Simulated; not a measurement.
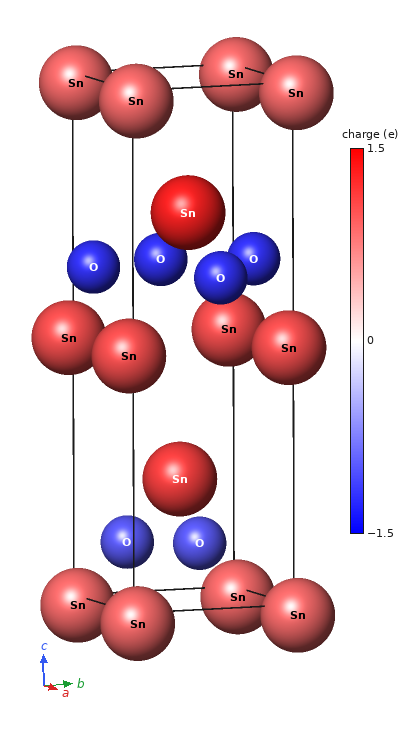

This spheres-only model is shown slightly off an axis. One simulation cell is framed, with atoms on its boundary repeated. The atoms of this SnO cell are coloured by their Bader charge.

Electronic-structure method: DFT, PAW plane waves, PBEsol. Parameters: an energy cutoff of 420 eV, a 5×5×2 grid in reciprocal space, Fermi-Dirac smearing of 0.1 eV, no spin polarisation. The pressure of the cell is 20 GPa.

### What charges do the elements carry?

Most positive: Sn; most negative: O. Charges: about Sn +0.9 to +1.3 e; O -1.2 to -0.9 e.

Shown is a generated cell, made by putting these elements into a known structure type (the compound may or may not exist in this form), with the atoms shaken, as it stood before any relaxation. An electronic-structure calculation with the program was run on it.

At this level of theory the cell isn't at rest (compressed, at 20 GPa and force components up to 12.8 eV/Å), so its distances can differ from those at equilibrium, the more so the softer the solid.

The run behind this (8 atoms in its input) took 70 s on one thread (processor not recorded). The program was a development build.
